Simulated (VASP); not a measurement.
# Run report: VN, potential calculation

System: VN (2 atoms in the cell).
Method: Kohn-Sham DFT of a periodic cell, PBEsol, VASP PAW PBE potentials, recommended, no spin polarisation (VASP 6.6.1).

The structure was built on a prototype by a generator; it need not be a known phase.

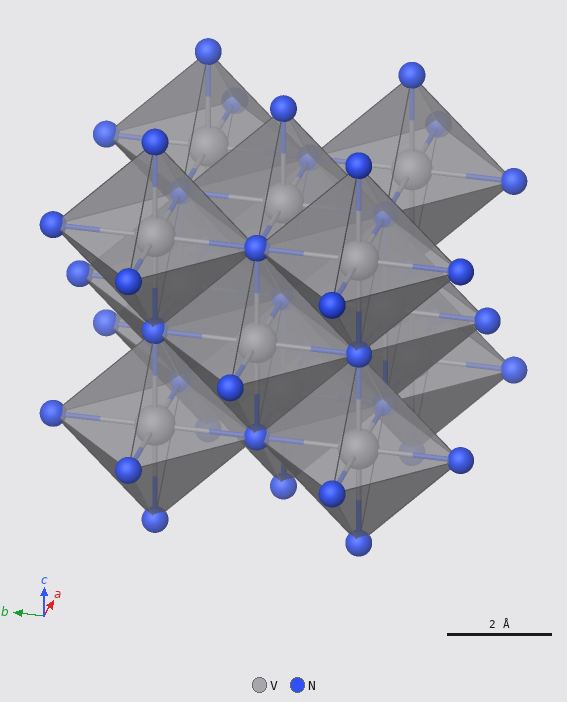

**Figure 1.** The input geometry (polyhedral view of the cell 4 times as large as that of the calculation, set on its symmetry axes, seen at an oblique angle; polyhedra are completed across the faces of the cell).

INCAR
```
SYSTEM = VN
PREC     = Accurate       ! precision mode
ENCUT    = 520            ! plane-wave cutoff, eV
EDIFF    = 1E-6           ! SCF threshold, eV
ISMEAR   = 1              ! smearing method
SIGMA    = 0.1            ! smearing width, eV
LREAL    = .False.        ! projectors in reciprocal space
LASPH    = .True.         ! aspherical terms in the spheres
NELM     = 120            ! most SCF steps
ALGO     = Normal         ! electronic algorithm
ISIF     = 2              ! what is computed and relaxed
LWAVE    = .False.        ! write WAVECAR
LCHARG   = .True.         ! write CHGCAR
GGA      = PS             ! functional
LVHAR    = .True.
```

KPOINTS
```
Automatic mesh
0
Gamma
  18 18 18
  0 0 0
```

POSCAR
```
VN                                      
1.0
   -0.0000000000      2.0374700862      2.0374700862
    2.0374700862     -0.0000000000      2.0374700862
    2.0374700862      2.0374700862      0.0000000000
  V               N             
     1     1
Direct
     0.0000000000000000    0.0000000000000000    0.0000000000000000
     0.5000000000000000    0.5000000000000000    0.5000000000000000
```

Machine: 1 thread of Intel Xeon @ 2.90GHz (Ice Lake), 64 GiB of memory available, shared host.

Launch command:
```bash
cat potpaw_PBE.64/V_sv/POTCAR potpaw_PBE.64/N/POTCAR > POTCAR
mpirun -np 1 vasp_std > vasp.out
```

OSZICAR
```
N       E                     dE             d eps       ncg     rms          rms(c)
DAV:   1     0.146981557895E+03    0.14698E+03   -0.10131E+04  5078   0.159E+03
DAV:   2    -0.179913858066E+02   -0.16497E+03   -0.16007E+03  5435   0.425E+02
DAV:   3    -0.256313574558E+02   -0.76400E+01   -0.74909E+01  5502   0.932E+01
DAV:   4    -0.257473318084E+02   -0.11597E+00   -0.11571E+00  5810   0.109E+01
DAV:   5    -0.257487103185E+02   -0.13785E-02   -0.13785E-02  5659   0.107E+00    0.323E+01
DAV:   6    -0.215903283857E+02    0.41584E+01   -0.30994E+01  6469   0.737E+01    0.929E+00
DAV:   7    -0.207028421689E+02    0.88749E+00   -0.72580E+00  6028   0.350E+01    0.100E+01
DAV:   8    -0.206178073612E+02    0.85035E-01   -0.97953E-01  5396   0.153E+01    0.248E+00
DAV:   9    -0.205643439347E+02    0.53463E-01   -0.14070E-01  5849   0.581E+00    0.358E-01
DAV:  10    -0.205639629997E+02    0.38094E-03   -0.86364E-03  5325   0.114E+00    0.254E-01
DAV:  11    -0.205638042583E+02    0.15874E-03   -0.36591E-04  5305   0.278E-01    0.429E-02
DAV:  12    -0.205638047863E+02   -0.52803E-06   -0.15681E-05  5195   0.456E-02    0.235E-02
DAV:  13    -0.205638031037E+02    0.16826E-05   -0.45008E-06  4205   0.318E-02    0.291E-03
DAV:  14    -0.205638030598E+02    0.43931E-07   -0.20319E-07  2560   0.543E-03
   1 F= -.20563803E+02 E0= -.20564054E+02  d E =0.751782E-03
```

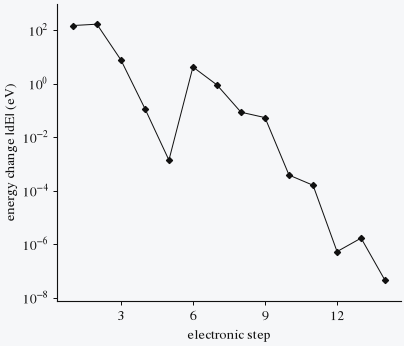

**Figure 2.** Convergence of the self-consistent field: energy change |dE| against the electronic step. It takes 14 electronic steps. The density is held fixed in the first few steps, and dE rises again when its update begins.

Parts of OUTCAR
```
SYSTEM = VN
   PREC = Accurate
   ENCUT = 520
   EDIFF = 1E-6
   ISMEAR = 1
   LREAL = .False.
   LASPH = .True.
   NELM = 120
   ISIF = 2
   GGA = PS

 ion  position               nearest neighbor table
   1  0.000  0.000  0.000-   2 2.04   2 2.04   2 2.04   2 2.04   2 2.04   2 2.04
   2  0.500  0.500  0.500-   1 2.04   1 2.04   1 2.04   1 2.04   1 2.04   1 2.04

  LATTYP: Found a face centered cubic cell.
 ALAT       =     4.0749401724

  Lattice vectors:

 A1 = (   0.0000000000,   2.0374700862,   2.0374700862)
 A2 = (   2.0374700862,   0.0000000000,   2.0374700862)
 A3 = (   2.0374700862,   2.0374700862,   0.0000000000)

Analysis of symmetry for initial positions (statically):
=====================================================================
 Subroutine PRICEL returns:
 Original cell was already a primitive cell.

 Routine SETGRP: Setting up the symmetry group for a
 face centered cubic supercell.

 Subroutine GETGRP returns: Found 48 space group operations
 (whereof 48 operations were pure point group operations)
 out of a pool of 48 trial point group operations.

The static configuration has the point symmetry O_h .

Analysis of symmetry for dynamics (positions and initial velocities):
=====================================================================
 Subroutine PRICEL returns:
 Original cell was already a primitive cell.

 Routine SETGRP: Setting up the symmetry group for a
 face centered cubic supercell.

 Subroutine GETGRP returns: Found 48 space group operations
 (whereof 48 operations were pure point group operations)
 out of a pool of 48 trial point group operations.

The dynamic configuration has the point symmetry O_h .

 Subroutine INISYM returns: Found 48 space group operations
 (whereof 48 operations are pure point group operations),
 and found     1 'primitive' translations

----------------------------------------------------------------------------------------

                                     Primitive cell

  volume of cell :      16.9162

  direct lattice vectors                    reciprocal lattice vectors
     0.000000000  2.037470086  2.037470086    -0.245402376  0.245402376  0.245402376
     2.037470086  0.000000000  2.037470086     0.245402376 -0.245402376  0.245402376
     2.037470086  2.037470086  0.000000000     0.245402376  0.245402376 -0.245402376

  length of vectors
     2.881417829  2.881417829  2.881417829     0.425049383  0.425049383  0.425049383

  position of ions in fractional coordinates (direct lattice)
     0.000000000  0.000000000  0.000000000
     0.500000000  0.500000000  0.500000000

  ion indices of the primitive-cell ions
   primitive index   ion index
                 1           1
                 2           2

----------------------------------------------------------------------------------------

 KPOINTS: Automatic mesh

Automatic generation of k-mesh.
 Grid dimensions read from file:
 generate k-points for:   18   18   18

 Generating k-lattice:

  Cartesian coordinates                     Fractional coordinates (reciprocal lattice)
    -0.013633465  0.013633465  0.013633465     0.055555556  0.000000000  0.000000000
     0.013633465 -0.013633465  0.013633465     0.000000000  0.055555556  0.000000000
     0.013633465  0.013633465 -0.013633465     0.000000000  0.000000000  0.055555556

  Length of vectors
     0.023613855  0.023613855  0.023613855

  Shift w.r.t. Gamma in fractional coordinates (k-lattice)
     0.000000000  0.000000000  0.000000000

 Subroutine IBZKPT returns following result:
 ===========================================

 Found    195 irreducible k-points:

 Following reciprocal coordinates:
            Coordinates               Weight
  0.000000  0.000000  0.000000      1.000000
  0.055556  0.000000  0.000000      8.000000
  0.111111  0.000000  0.000000      8.000000
  0.166667  0.000000  0.000000      8.000000
  0.222222  0.000000  0.000000      8.000000
  0.277778  0.000000  0.000000      8.000000
  0.333333  0.000000  0.000000      8.000000
  0.388889  0.000000  0.000000      8.000000
  0.444444  0.000000  0.000000      8.000000
  0.500000  0.000000  0.000000      4.000000
  0.055556  0.055556  0.000000      6.000000
  0.111111  0.055556  0.000000     24.000000
  0.166667  0.055556  0.000000     24.000000
  0.222222  0.055556  0.000000     24.000000
  0.277778  0.055556  0.000000     24.000000
  0.333333  0.055556  0.000000     24.000000
  0.388889  0.055556  0.000000     24.000000
  0.444444  0.055556  0.000000     24.000000
  0.500000  0.055556  0.000000     24.000000
 -0.444444  0.055556  0.000000     24.000000
 -0.388889  0.055556  0.000000     24.000000
 -0.333333  0.055556  0.000000     24.000000
 -0.277778  0.055556  0.000000     24.000000
 -0.222222  0.055556  0.000000     24.000000
 [... further k-points ...]
   k-points           NKPTS =    195   k-points in BZ     NKDIM =    195   number of bands    NBANDS=     13
   number of dos      NEDOS =    301   number of ions     NIONS =      2
   total plane-waves  NPLWV =  13824
   dimension x,y,z NGX =    24 NGY =   24 NGZ =   24
   dimension x,y,z NGXF=    48 NGYF=   48 NGZF=   48
   ions per type =               1   1
   NGX,Y,Z   is equivalent  to a cutoff of  13.85, 13.85, 13.85 a.u.
   NGXF,Y,Z  is equivalent  to a cutoff of  27.69, 27.69, 27.69 a.u.
 SYSTEM =  VN
   PREC   = accura    normal or accurate (medium, high low for compatibility)
   ISTART =      0    job   : 0-new  1-cont  2-samecut
   ICHARG =      2    charge: 1-file 2-atom 10-const
   ISPIN  =      1    spin polarized calculation?
   LNONCOLLINEAR =      F non collinear calculations
   LSORBIT =      F    spin-orbit coupling
   LASPH  =      T    aspherical Exc in radial PAW
   ENCUT  =  520.0 eV  38.22 Ry    6.18 a.u.   5.36  5.36  5.36*2*pi/ulx,y,z
   NELM   =    120;   NELMIN=  2; NELMDL= -5     # of ELM steps
   EDIFF  = 0.1E-05   stopping-criterion for ELM
   LREAL  =      F    real-space projection
   EDIFFG = 0.1E-04   stopping-criterion for IOM
   NSW    =      0    number of steps for IOM
   IBRION =     -1    ionic relax: 0-MD 1-quasi-New 2-CG
   NFREE  =      0    steps in history (QN), initial steepest desc. (CG)
   ISIF   =      2    stress and relaxation
   ISYM   =      2    0-nonsym 1-usesym 2-fastsym
   POTIM  = 0.5000    time-step for ionic-motion
   TEBEG  =    0.0;   TEEND  =   0.0 temperature during run
   PSTRESS=    0.0 pullay stress
   NELECT =      18.0000    total number of electrons
   NUPDOWN=      -1.0000    fix difference up-down
   EMIN   =  10.00;   EMAX   =-10.00  energy-range for DOS
   EFERMI =   0.00;   METHOD = LEGACY
   ISMEAR =     1;   SIGMA  =   0.10  broadening in eV -4-tet -1-fermi 0-gaus
   EFERMI_NEDOS =   21; number of points for ismear=-14 and -15
   IALGO  =     38    algorithm
   IMIX   =      4    mixing-type and parameters
     AMIX     =   0.40;   BMIX     =  1.00
     AMIX_MAG =   1.60;   BMIX_MAG =  1.00
  volume/ion in A,a.u.               =       8.46        57.08
  Fermi-wavevector in a.u.,A,eV,Ry     =   1.671339  3.158372 38.006140  2.793372
  Thomas-Fermi vector in A             =   2.756678
   LORBIT       =      0    0 simple, 1 ext, 2 COOP (PROOUT), +10 PAW based schemes
   GGA     = PS    functional components
   LHFCALC =     F    Hartree Fock is set to
   AEXX    =    0.0000 exact exchange contribution
   IVDW    =     0    specifies the selected vdW correction
   LEPSILON=     F    determine dielectric tensor
   LRPA    =     F    only Hartree local field effects (RPA)
 non-spin polarized calculation
 Methfessel and Paxton  Order N= 1 SIGMA  =   0.10
  energy-cutoff  :      520.00
  volume of cell :       16.92
 maximum number of plane-waves:       469
 NGX is ok and might be reduce to    24
   NGX = 11   NGY = 11   NGZ = 11

 number of electron      18.0000005 magnetization

 Free energy of the ion-electron system (eV)
  ---------------------------------------------------
  ext. energy  EPLUGINS =         0.00000000
  ---------------------------------------------------
  free energy    TOTEN  =       -20.56380306 eV

  energy without entropy =      -20.56455484  energy(sigma->0) =      -20.56405365

 E-fermi :  12.3533     XC(G=0): -14.0066     alpha+bet :-20.0172

 val. band max:       12.3468797541   @ k =  -0.0556   0.0556   0.0000
 cond. band min:      12.3551980022   @ k =  -0.3333   0.1111   0.0000
 fundamental gap:      0.0083182481
 Fermi energy:        12.3533072536

 k-point     1 :       0.0000    0.0000    0.0000
  band No.  band energies     occupation
      1     -52.8214      2.00000
      2     -26.5436      2.00000
      3     -26.5436      2.00000
      4     -26.5436      2.00000
      5      -5.8387      2.00000
      6      10.0721      2.00000
      7      10.0721      2.00000
      8      10.0722      2.00000
      9      10.7247      2.00000
     10      10.7247      2.00000
     11      10.7247      2.00000
     12      11.8332      2.00000
     13      11.8332      2.00000

 k-point     2 :       0.0556    0.0000    0.0000
  band No.  band energies     occupation
      1     -52.8188      2.00000
      2     -26.5615      2.00000
      3     -26.5452      2.00000
      4     -26.5452      2.00000
      5      -5.7711      2.00000
      6       9.5406      2.00000
      7       9.6465      2.00000
      8       9.6465      2.00000
      9      10.8485      2.00000
     10      10.8485      2.00000
     11      11.0761      2.00000
     12      12.2370      2.06965
     13      12.2370      2.06965

 k-point     3 :       0.1111    0.0000    0.0000
  band No.  band energies     occupation
      1     -52.8112      2.00000
      2     -26.6129      2.00000
      3     -26.5498      2.00000
      4     -26.5498      2.00000
      5      -5.5727      2.00000
      6       8.6377      2.00000
      7       8.9281      2.00000
      8       8.9281      2.00000
      9      11.0436      2.00000
     10      11.0436      2.00000
     11      11.4930      2.00000
     12      13.0585     -0.00000
     13      13.0585     -0.00000

 k-point     4 :       0.1667    0.0000    0.0000
  band No.  band energies     occupation
      1     -52.7995      2.00000
      2     -26.6908      2.00000
      3     -26.5569      2.00000
      4     -26.5569      2.00000
      5      -5.2563      2.00000
      6       7.6205      2.00000
      7       8.2158      2.00000
      8       8.2158      2.00000
      9      11.3077      2.00000
     10      11.3077      2.00000
     11      11.8451      2.00000
     12      13.9776     -0.00000
     13      13.9776     -0.00000

 k-point     5 :       0.2222    0.0000    0.0000
  band No.  band energies     occupation
      1     -52.7852      2.00000
      2     -26.7851      2.00000
      3     -26.5656      2.00000
      4     -26.5656      2.00000
      5      -4.8433      2.00000
      6       6.5719      2.00000
      7       7.5746      2.00000
      8       7.5746      2.00000
      9      11.6379      2.00000
     10      11.6379      2.00000
     11      12.1840      2.03771
     12      14.8925      0.00000
     13      14.8925      0.00000

 [... the levels of 18 k-points are left out ...]

 k-point    24 :      -0.2222    0.0556    0.0000
  band No.  band energies     occupation
      1     -52.7784      2.00000
      2     -26.8193      2.00000
      3     -26.5881      2.00000
      4     -26.5615      2.00000
      5      -4.6515      2.00000
      6       6.1406      2.00000
      7       7.2064      2.00000
      8       7.5318      2.00000
      9      11.5777      2.00000
     10      11.9117      2.00000
     11      12.4740     -0.07082
     12      14.6497      0.00000
     13      15.6779      0.00000

 [... further k-points ...]

------------------------ aborting loop because EDIFF is reached ----------------------------------------

  FORCE on cell =-STRESS in cart. coord.  units (eV):
  Direction    XX          YY          ZZ          XY          YZ          ZX
  --------------------------------------------------------------------------------------
  -------------------------------------------------------------------------------------
  Total        0.0154124      0.0154124      0.0154124      0.0000000      0.0000000      0.0000000
  in kB        1.4597438      1.4597438      1.4597438      0.0000000      0.0000000      0.0000000
  external PRESSURE =       1.4597438 kB  Pullay stress =       0.0000000 kB

 VOLUME and BASIS-vectors are now :
 -----------------------------------------------------------------------------
  energy-cutoff  :      520.00
  volume of cell :       16.92
      direct lattice vectors                 reciprocal lattice vectors
     0.000000000  2.037470086  2.037470086    -0.245402376  0.245402376  0.245402376
     2.037470086  0.000000000  2.037470086     0.245402376 -0.245402376  0.245402376
     2.037470086  2.037470086  0.000000000     0.245402376  0.245402376 -0.245402376

 POSITION                                       TOTAL-FORCE (eV/Angst)
 -----------------------------------------------------------------------------------
      0.00000      0.00000      0.00000         0.000000      0.000000     -0.000000
      2.03747      2.03747      2.03747         0.000000      0.000000      0.000000
 -----------------------------------------------------------------------------------
    total drift:                                0.000000     -0.000000     -0.000000

  FREE ENERGIE OF THE ION-ELECTRON SYSTEM (eV)
  ---------------------------------------------------
  free  energy   TOTEN  =       -20.5638030598 eV

  energy  without entropy=      -20.5645548414  energy(sigma->0) =      -20.56405365
```

CONTCAR
```
VN
   1.00000000000000
     0.0000000000000000    2.0374700861999999    2.0374700861999999
     2.0374700861999999    0.0000000000000000    2.0374700861999999
     2.0374700861999999    2.0374700861999999    0.0000000000000000
  V               N
     1     1
Direct
     0.0000000000000000    0.0000000000000000    0.0000000000000000
     0.5000000000000000    0.5000000000000000    0.5000000000000000

  0.00000000E+00  0.00000000E+00  0.00000000E+00
  0.00000000E+00  0.00000000E+00  0.00000000E+00
```

Summary

```json
{"quantity": "outcome", "value": "converged"}
{"quantity": "space group (tolerance 0.01 Å)", "value": "Fm-3m (225)"}
{"quantity": "electrons treated", "value": "18"}
{"quantity": "free energy", "value": "−20.5638 eV"}
{"quantity": "Fermi energy of the self-consistent step", "value": "12.353 eV"}
{"quantity": "gap on the k-point mesh", "value": "none (metallic)"}
{"quantity": "pressure", "value": "0.15 GPa"}
{"quantity": "largest force (length of the vector)", "value": "under 0.001 eV/Å"}
{"quantity": "wall time", "value": "48 s"}
{"quantity": "peak memory", "value": "0.17 GiB"}
```

Remarks

The run has no spin polarisation, so a magnetic state may lie lower.
